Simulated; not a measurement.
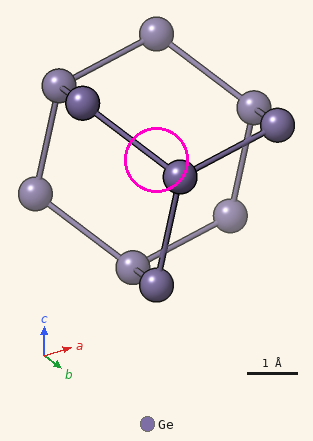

Perfect Ge. Style: ball-and-stick. Shown: the atoms within 4.6 Å of one point, in a slice 5.0 Å thick across the line of sight, from a free direction.

Level of theory: DFT, PBEsol, PAW, plane waves. Set-up: plane-wave cutoff 420 eV; k-point mesh 1 × 1 × 1; mesh shifted by (0.25, 0.25, 0.25); collinear spin. Fermi-Dirac smearing of 0.01 eV. A uniform background neutralises the charged cell. The axes drawn are those of the host's conventional cell.

An extra germanium atom is put between the host's atoms (an interstitial) at the ringed place, in charge state +1. The supercell has 64 sites, and the atoms are relaxed at the host's cell.

**Predict the relaxed surroundings of the defect.**

The Ge atom starts at a place that has, in the undisturbed host, about 10 Ge at 2.45 to 2.84 Å around it and ends with 10 Ge at 2.59 to 2.93 Å. Of the host's atoms, a germanium atom moves furthest from its site, by 0.15 Å. The cell's net moment is 0.80 μB.

The relaxed defect, seen from the same direction:

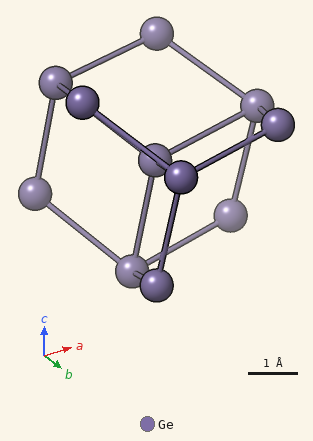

Limits of the set-up: the cell is charged, on a uniform background, and energies carry no finite-size correction.

Cost: the PBEsol relaxation behind this (65 atoms in its input) needed 7.1 s on one NVIDIA GB200 GPU, with 8 threads of Arm Neoverse V2. The command was `dft run in.yaml --threads 8 --pin off --max-ram 118750MiB --runs-dir r --events-out ev --progress --plain --backend cuda --devices 0, --max-vram 170GiB`. The machine was shared, so the time is rough. The program was a development build.
